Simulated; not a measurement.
# I: geometry relaxation (part 1 of 2)

The run: geometry relaxation of I (3 atoms in the cell). Method and program: DFT, PBEsol, PAW with the program's default frozen-core files, scalar-relativistic, no spin polarisation.

The structure was built on a prototype by a generator; it need not be a known phase. Its volume is 0.51 times that of the source entry. It belongs to a series of runs on one base structure; here: omega relaxed under pressure, PAW files. Figures and captions count atoms from 1; the log counts them from 0 in places.

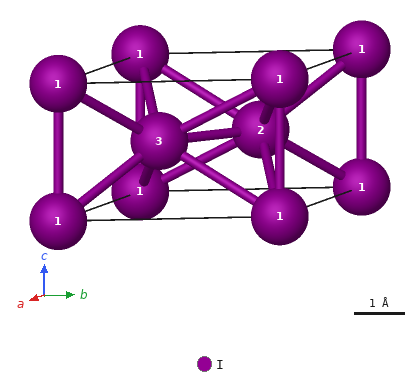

*The starting structure (ball-and-stick view of the cell of the calculation, seen slightly off an axis; atoms are numbered from 1 in the order of the input). An atom can appear more than once, as a periodic image.*

**Results in brief**

```json
{"quantity": "outcome", "value": "converged"}
{"quantity": "space group (tolerance 0.01 Å)", "value": "P6/mmm (191)"}
{"quantity": "electrons treated", "value": "51"}
{"quantity": "free energy", "value": "−22286.1052 eV"}
{"quantity": "Fermi energy", "value": "23.800 eV"}
{"quantity": "pressure", "value": "119.99 GPa"}
{"quantity": "final volume", "value": "49.73 Å³"}
{"quantity": "largest force (length of the vector) at the end", "value": "under 0.001 eV/Å"}
{"quantity": "final cell", "value": "a = 4.614 Å, b = 4.614 Å, c = 2.697 Å, α = 90.00°, β = 90.00°, γ = 120.00°"}
{"quantity": "hardware", "value": "1 thread of Arm Neoverse V2, 112 GiB of memory available, shared host"}
{"quantity": "wall time", "value": "32 s"}
{"quantity": "peak memory", "value": "0.36 GiB"}
```

The cell holds an odd number of electrons but the run has no spin polarisation. The cell was relaxed to the target pressure of the input; what is minimised is then the enthalpy E + pV.

**Input file**
```yaml
crystal:
  lattice:
    - [4.5052114063, 0.0, 0.0]
    - [-2.2526057032, 3.9016275273, 0.0]
    - [0.0, 0.0, 2.7932310719]
  atoms:
    - { symbol: I, position: [0.0, 0.0, 0.0] }
    - { symbol: I, position: [0.3333333333, 0.6666666667, 0.5] }
    - { symbol: I, position: [0.6666666667, 0.3333333333, 0.5] }
kpoints:
  mp_grid: { grid: [8, 8, 11] }
scf:
  occupations: { method: fermi_dirac, width: 0.1 }
hamiltonian:
  xc: pbesol
  pseudopotentials: { kind: paw }
output:
  forces: true
  stress: true
  eigenvalues: true
  write_density: true
  write_potential: true
  elf: true
  volumetric_format: npy
relax:
  f_tol: 0.005
  max_steps: 40
  cell: { p_target: 120.0, stress_tol: 0.06 }
```

Run as:
```bash
dft run input.yaml --threads 1 --pin off --max-ram 3584MiB --backend cpu --events-out ev --progress --plain --runs-dir out
```

**Output**
```
Engine: dft, aarch64-unknown-linux-gnu
Pseudopotentials: kind: paw
Pseudopotential: I, paw, valence charge 17, recommended cutoff 420 eV (normal), I.paw
Functional definition: PBEsol
  exchange = pbesol_x
  correlation = pbesol_c
Crystal: 3 atoms, lattice volume = 49.098 Å³
Basis set: ecut = 420 eV, 939 PW (Γ), exchange–correlation on 64×64×40 points (8 copies of the dense FFT grid, shifted against one another)
Bands: 31, of which v1, the nominal top of the filled ones, is band 26 counted from 1 (25 counted from 0)
Symmetry: 24 space group operations
Space group: P6/mmm (ITA 191), of the structure as read, at distance tolerance 3.7e-5 Å
k-points: 60 of 704
Non-local potential: I, projectors of the file, l = 0: 2, l = 1: 2, l = 2: 2, l = 3: 2
PAW form: soft (Blöchl's): semilocal exchange-correlation on the pseudo side does not see the compensation charge
PAW frozen core: I, regenerated for the run's functional, and the local potential with it (the file was generated under x = pbe(κ = 0.804, μ = 0.2195149727645171), c = pbe(β = 0.06672455060314922))
PAW one-centre angular grid: I, 590 points (default); XC on 64 Gauss nodes
Initial density: superposition of atomic densities (neutral atoms: chi_scale 0, normalization atom), corrected by the library's trained network
Initial wavefunctions: pseudopotential atomic-orbital guess
Functional: x = pbesol(κ = 0.804, μ = 0.12345679012345678), c = pbesol(β = 0.046)
SCF iter   1: F=—  HF=-22285.490667 eV  |F-HF|=—  |Δ(HF+E_count)|=         —  Δρ=1.06e-2  dr2=4.70e-2  ethr=1.77e-3  ⟨swp⟩=9.1  Hψ=9408  notcnv=0
preconditioner: auto → none  [metal: Δε(μ)=0.056 eV  Ē_g=13.234 eV  σ=0.100 eV  W_gap=0.14  n_scr=8 (ndim 8)  ℏωp=24.3 eV  f_vac=0.000  D(μ)=2.05/eV (n_scr^D=8)  sad-step TF]
SCF iter   2: F=—  HF=-22285.485916 eV  |F-HF|=—  |Δ(HF+E_count)|=   4.75e-3  Δρ=6.49e-3  dr2=2.55e-2  ethr=9.22e-5  ⟨swp⟩=1.1  Hψ=2348  notcnv=0
SCF iter   3: F=—  HF=-22285.478050 eV  |F-HF|=—  |Δ(HF+E_count)|=   7.87e-3  Δρ=7.82e-4  dr2=3.75e-4  ethr=4.99e-5  ⟨swp⟩=2.0  Hψ=2697  notcnv=0
SCF iter   4: F=—  HF=-22285.477990 eV  |F-HF|=—  |Δ(HF+E_count)|=   6.00e-5  Δρ=1.62e-4  dr2=1.46e-5  ethr=7.35e-7  ⟨swp⟩=2.0  Hψ=3035  notcnv=0
SCF iter   5: F=—  HF=-22285.477994 eV  |F-HF|=—  |Δ(HF+E_count)|=   3.44e-6  Δρ=3.25e-5  dr2=2.73e-7  ethr=2.86e-8  ⟨swp⟩=2.0  Hψ=2423  notcnv=0
SCF iter   6: F=-22285.477994 eV  HF=-22285.477994 eV  |F-HF|=1.55e-8  |Δ(HF+E_count)|=   3.09e-7  Δρ=6.85e-6  dr2=2.00e-8  ethr=1.96e-10  ⟨swp⟩=9.9  Hψ=12943  notcnv=0
SCF 1 converged in 6 iterations: F = -22285.477994 eV  dr2 = 2.00e-8
  greatest PAW one-centre occupation: 1.000 electrons in one spin orbital (limit 2), on the I atom at site 2 (counted from 0), in its partial waves of l = 2
relax step   1: F+E_penalty+E_count = -22285.47799420 eV  Δ(F+E_penalty+E_count) = +0.000e0 eV  max|allowed force component| = 4.703e-17 eV/Å  Δτ_max = 0.0000 Å  P = +126.514 GPa  Ω = 49.098 Å³  (6 SCF iters, dr2 threshold 1.00e-7 eV, accepted)
Crystal: 3 atoms, lattice volume = 51.602 Å³
Basis set: ecut = 420 eV, 1023 PW (Γ), exchange–correlation on 64×64×40 points (8 copies of the dense FFT grid, shifted against one another)
Initial density: handed on by an earlier stage of this run
Initial wavefunctions: those handed on with the density
iter 1 solved again at ethr=2.53e-5 eV; its pass at ethr=3.10e-3 eV (dr2=1.29e-2 eV) is discarded
SCF iter   1: F=—  HF=-22287.376358 eV  |F-HF|=—  |Δ(HF+E_count)|=         —  Δρ=5.70e-3  dr2=1.30e-2  ethr=2.53e-5  ⟨swp⟩=1.3  Hψ=12037  notcnv=0
preconditioner: auto → Kerker (q_TF=auto, 2.723 Å⁻¹)  [metal: Δε(μ)=0.085 eV  Ē_g=13.028 eV  σ=0.100 eV  W_gap=0.20  n_scr=14 (ndim 8)  ℏωp=23.7 eV  f_vac=0.000  D(μ)=1.62/eV (n_scr^D=8)]
SCF iter   2: F=—  HF=-22287.373592 eV  |F-HF|=—  |Δ(HF+E_count)|=   2.77e-3  Δρ=3.42e-3  dr2=4.89e-3  ethr=2.53e-5  ⟨swp⟩=1.0  Hψ=1860  notcnv=0
SCF iter   3: F=—  HF=-22287.372081 eV  |F-HF|=—  |Δ(HF+E_count)|=   1.51e-3  Δρ=2.16e-4  dr2=1.69e-5  ethr=9.60e-6  ⟨swp⟩=2.0  Hψ=2349  notcnv=0
SCF iter   4: F=—  HF=-22287.372092 eV  |F-HF|=—  |Δ(HF+E_count)|=   1.10e-5  Δρ=7.33e-5  dr2=1.39e-6  ethr=3.31e-8  ⟨swp⟩=2.0  Hψ=3079  notcnv=0
SCF iter   5: F=-22287.372092 eV  HF=-22287.372092 eV  |F-HF|=2.42e-8  |Δ(HF+E_count)|=   5.06e-7  Δρ=1.20e-5  dr2=7.03e-8  ethr=5.88e-10  ⟨swp⟩=10.3  Hψ=12913  notcnv=0
SCF 2 converged in 5 iterations: F = -22287.372092 eV  dr2 = 7.03e-8
relax step   2: F+E_penalty+E_count = -22287.37209228 eV  Δ(F+E_penalty+E_count) = -1.894e0 eV  max|allowed force component| = 9.252e-18 eV/Å  Δτ_max = 0.0000 Å  P = +105.495 GPa  Ω = 51.602 Å³  energy of the carried Pulay correction = -1.150e-3 eV  (5 SCF iters, dr2 threshold 3.00e-7 eV, accepted)
Crystal: 3 atoms, lattice volume = 49.942 Å³
Basis set: ecut = 420 eV, 951 PW (Γ), exchange–correlation on 64×64×40 points (8 copies of the dense FFT grid, shifted against one another)
iter 1 solved again at ethr=3.79e-6 eV; its pass at ethr=3.10e-3 eV (dr2=1.93e-3 eV) is discarded
SCF iter   1: F=—  HF=-22286.262083 eV  |F-HF|=—  |Δ(HF+E_count)|=         —  Δρ=2.00e-3  dr2=1.60e-3  ethr=3.79e-6  ⟨swp⟩=2.0  Hψ=10672  notcnv=0
preconditioner: auto → Kerker (q_TF=auto, 2.738 Å⁻¹)  [metal: Δε(μ)=0.035 eV  Ē_g=13.175 eV  σ=0.100 eV  W_gap=0.09  n_scr=14 (ndim 8)  ℏωp=24.1 eV  f_vac=0.000  D(μ)=1.74/eV (n_scr^D=8)]
SCF iter   2: F=—  HF=-22286.261736 eV  |F-HF|=—  |Δ(HF+E_count)|=   3.47e-4  Δρ=1.22e-3  dr2=6.23e-4  ethr=3.15e-6  ⟨swp⟩=1.0  Hψ=1860  notcnv=0
SCF iter   3: F=—  HF=-22286.261561 eV  |F-HF|=—  |Δ(HF+E_count)|=   1.75e-4  Δρ=9.64e-5  dr2=2.81e-6  ethr=1.22e-6  ⟨swp⟩=2.0  Hψ=2479  notcnv=0
SCF iter   4: F=—  HF=-22286.261561 eV  |F-HF|=—  |Δ(HF+E_count)|=   5.85e-7  Δρ=3.67e-5  dr2=5.16e-7  ethr=5.88e-10  ⟨swp⟩=10.5  Hψ=15169  notcnv=0
SCF iter   5: F=-22286.261561 eV  HF=-22286.261561 eV  |F-HF|=1.34e-8  |Δ(HF+E_count)|=   1.55e-8  Δρ=7.18e-6  dr2=2.87e-8  ethr=5.88e-10  ⟨swp⟩=7.7  Hψ=9794  notcnv=0
SCF 3 converged in 5 iterations: F = -22286.261561 eV  dr2 = 2.87e-8
relax step   3: F+E_penalty+E_count = -22286.26156139 eV  Δ(F+E_penalty+E_count) = +1.111e0 eV  max|allowed force component| = 2.197e-17 eV/Å  Δτ_max = 0.0000 Å  P = +118.204 GPa  Ω = 49.942 Å³  energy of the carried Pulay correction = -4.039e-4 eV  (5 SCF iters, dr2 threshold 3.00e-7 eV, accepted)
Crystal: 3 atoms, lattice volume = 49.714 Å³
iter 1 solved again at ethr=8.64e-8 eV; its pass at ethr=3.10e-3 eV (dr2=4.41e-5 eV) is discarded
SCF iter   1: F=—  HF=-22286.091729 eV  |F-HF|=—  |Δ(HF+E_count)|=         —  Δρ=2.14e-4  dr2=2.43e-5  ethr=8.64e-8  ⟨swp⟩=3.5  Hψ=10089  notcnv=0
preconditioner: auto → Kerker (q_TF=auto, 2.740 Å⁻¹)  [metal: Δε(μ)=0.021 eV  Ē_g=13.197 eV  σ=0.100 eV  W_gap=0.05  n_scr=14 (ndim 8)  ℏωp=24.1 eV  f_vac=0.000  D(μ)=1.76/eV (n_scr^D=8)]
SCF iter   2: F=—  HF=-22286.091725 eV  |F-HF|=—  |Δ(HF+E_count)|=   4.11e-6  Δρ=1.31e-4  dr2=9.32e-6  ethr=4.77e-8  ⟨swp⟩=1.0  Hψ=1862  notcnv=0
SCF iter   3: F=-22286.091722 eV  HF=-22286.091723 eV  |F-HF|=5.14e-8  |Δ(HF+E_count)|=   2.39e-6  Δρ=1.61e-5  dr2=1.26e-7  ethr=5.88e-10  ⟨swp⟩=8.1  Hψ=13067  notcnv=0
SCF 4 converged in 3 iterations: F = -22286.091722 eV  dr2 = 1.26e-7
relax step   4: F+E_penalty+E_count = -22286.09172247 eV  Δ(F+E_penalty+E_count) = +1.698e-1 eV  max|allowed force component| = 2.776e-17 eV/Å  Δτ_max = 0.0000 Å  P = +120.162 GPa  Ω = 49.714 Å³  energy of the carried Pulay correction = -2.981e-4 eV  (3 SCF iters, dr2 threshold 3.00e-7 eV, accepted)
Crystal: 3 atoms, lattice volume = 49.731 Å³
iter 1 solved again at ethr=1.26e-9 eV; its pass at ethr=3.10e-3 eV (dr2=6.42e-7 eV) is discarded
SCF iter   1: F=—  HF=-22286.104971 eV  |F-HF|=—  |Δ(HF+E_count)|=         —  Δρ=2.39e-5  dr2=3.48e-7  ethr=1.26e-9  ⟨swp⟩=2.2  Hψ=9354  notcnv=0
preconditioner: auto → Kerker (q_TF=auto, 2.740 Å⁻¹)  [metal: Δε(μ)=0.019 eV  Ē_g=13.194 eV  σ=0.100 eV  W_gap=0.05  n_scr=14 (ndim 8)  ℏωp=24.1 eV  f_vac=0.000  D(μ)=1.76/eV (n_scr^D=8)]
SCF iter   2: F=-22286.104971 eV  HF=-22286.104971 eV  |F-HF|=6.87e-8  |Δ(HF+E_count)|=   4.53e-7  Δρ=1.42e-5  dr2=1.16e-7  ethr=2.54e-10  ⟨swp⟩=6.6  Hψ=10301  notcnv=0
SCF 5 converged in 2 iterations: F = -22286.104971 eV  dr2 = 1.16e-7
relax step   5: F+E_penalty+E_count = -22286.10497101 eV  Δ(F+E_penalty+E_count) = -1.325e-2 eV  max|allowed force component| = 3.547e-17 eV/Å  Δτ_max = 0.0000 Å  P = +120.000 GPa  Ω = 49.731 Å³  energy of the carried Pulay correction = -3.062e-4 eV  (2 SCF iters, dr2 threshold 1.29e-7 eV, accepted)
Initial wavefunctions: pseudopotential atomic-orbital guess (no wavefunctions were taken with the density)
iter 1 solved again at ethr=5.79e-8 eV; its pass at ethr=3.10e-3 eV (dr2=2.95e-5 eV) is discarded
SCF iter   1: F=—  HF=-22286.104962 eV  |F-HF|=—  |Δ(HF+E_count)|=         —  Δρ=1.00e-3  dr2=1.08e-5  ethr=5.79e-8  ⟨swp⟩=3.0  Hψ=14003  notcnv=0
SCF iter   2: F=—  HF=-22286.105154 eV  |F-HF|=—  |Δ(HF+E_count)|=   1.92e-4  Δρ=5.09e-4  dr2=2.82e-6  ethr=2.12e-8  ⟨swp⟩=1.0  Hψ=1860  notcnv=0
SCF iter   3: F=—  HF=-22286.105215 eV  |F-HF|=—  |Δ(HF+E_count)|=   6.09e-5  Δρ=2.65e-6  dr2=1.84e-9  ethr=5.53e-9  ⟨swp⟩=1.0  Hψ=1860  notcnv=0
SCF iter   4: F=—  HF=-22286.105215 eV  |F-HF|=—  |Δ(HF+E_count)|=  2.40e-10  Δρ=8.61e-7  dr2=2.21e-10  ethr=1.00e-12  ⟨swp⟩=7.7  Hψ=9292  notcnv=0
SCF iter   5: F=-22286.105215 eV  HF=-22286.105215 eV  |F-HF|=1.46e-11  |Δ(HF+E_count)|=  1.46e-11  Δρ=1.23e-7  dr2=1.04e-11  ethr=1.00e-12  ⟨swp⟩=5.9  Hψ=7915  notcnv=0
SCF 6 converged in 5 iterations: F = -22286.105215 eV  dr2 = 1.04e-11
relax step   6: F+E_penalty+E_count = -22286.10521483 eV  Δ(F+E_penalty+E_count) = -2.438e-4 eV  max|allowed force component| = 2.120e-17 eV/Å  Δτ_max = 0.0000 Å  P = +119.989 GPa  Ω = 49.731 Å³  stress off target by 1.29e-2 GPa  SCF on the basis re-selected at this cell (its energy is not comparable with the rows above)  (5 SCF iters)
```

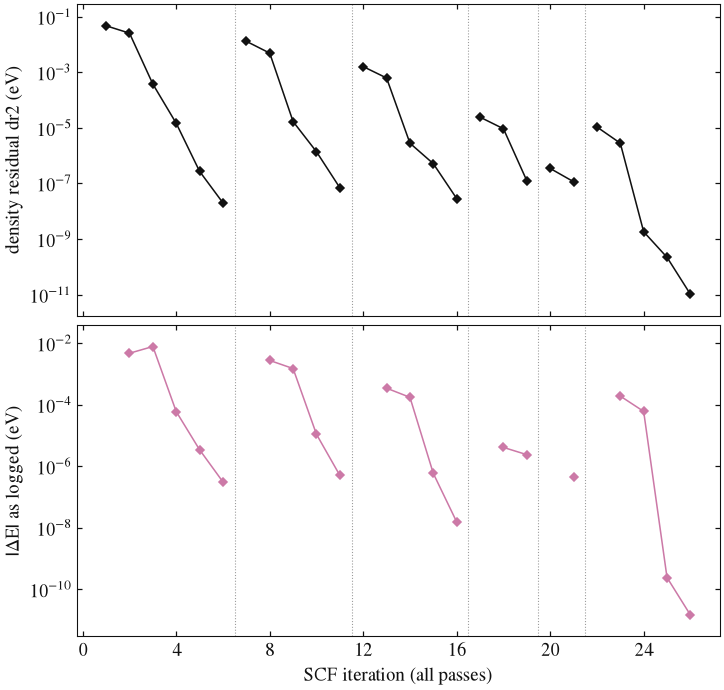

*Convergence of the self-consistent field: density residual dr2 and size of the energy change against the SCF iteration. The dotted lines part the SCF passes of the relaxation: geometry steps, rejected trials and re-solves on a re-selected basis.*

The 6 passes take 2 to 6 iterations each, 26 in all.

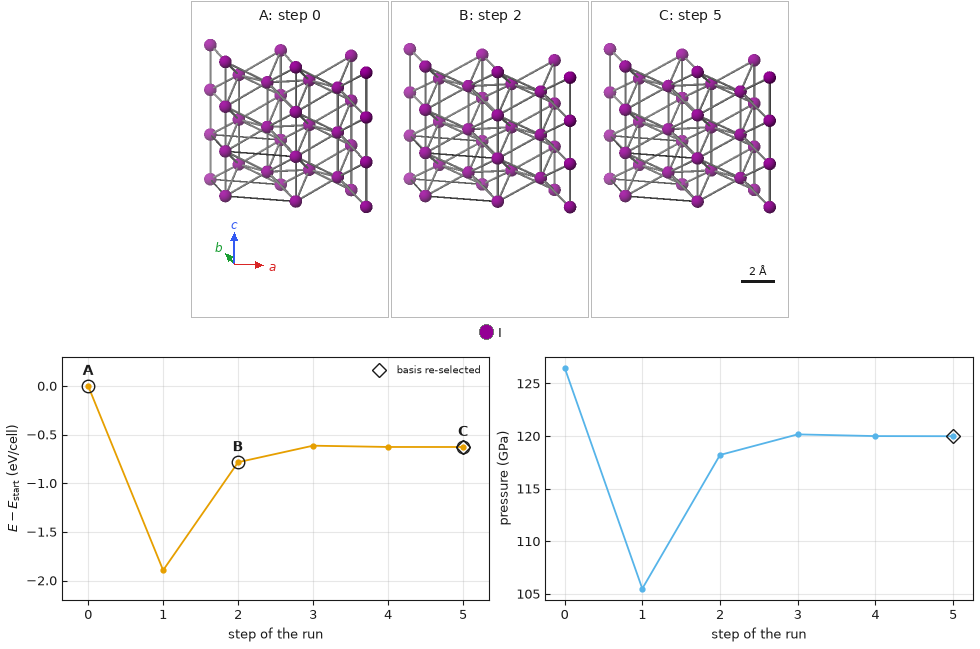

*Frames of the relaxation (ball-and-stick view of the cell of the calculation, repeated 2 × 1 × 3, seen slightly off an axis) above the curves, on which the letters mark them (the first geometry is step 0 here and step 1 in the log).*
